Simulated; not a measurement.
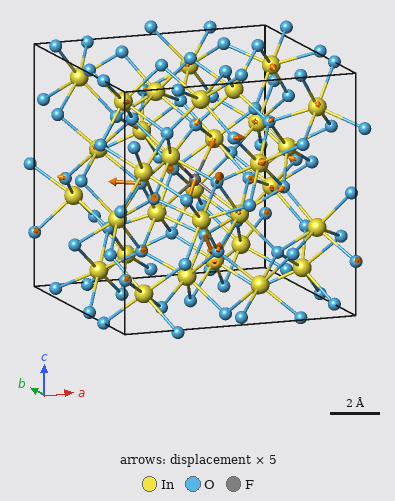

A relaxation of a defect cell of composition In$_{32}$O$_{48}$F (cell charge +1). The starting structure is drawn; orange arrows show the displacements, 5 times their true length.

The picture is a ball-and-stick view of the cell of the calculation (origin shifted), seen slightly off an axis.

Level of theory: DFT, PBEsol, PAW, plane waves. (plane-wave cutoff 420 eV; k-point mesh 1 × 1 × 1; mesh shifted by (0.25, 0.25, 0.25); collinear spin; atoms relaxed in a fixed cell; force threshold 0.03 eV/Å; at most 80 steps)

Q: What happened in the run?

A: The energy falls by 1.373 eV per cell of the calculation in 4 geometry steps. The largest force component goes from 2.2 to 0.015 eV/Å. The largest move is that of the F atom, 0.27 Å along [−1 −1 −2]. By element the largest moves are F 0.27 Å, O 0.27 Å, In 0.10 Å. The lattice vectors keep their values. Among the contacts that change: In–O 2.156 → 2.338 Å, F–In 2.401 → 2.564 Å, F–In 2.395 → 2.236 Å, In–O 2.242 → 2.093 Å. Among the angles between lasting bonds that change: In–O–In 126.9° → 113.8°, In–O–In 125.0° → 113.8°, In–O–In 123.2° → 113.7°. Cost: 7.9 s on 1 × NVIDIA GB200 with 8 threads of Arm Neoverse-V2, peak memory 2 GiB.

Limits of the set-up: the cell is charged, on a uniform background, and energies carry no finite-size correction.
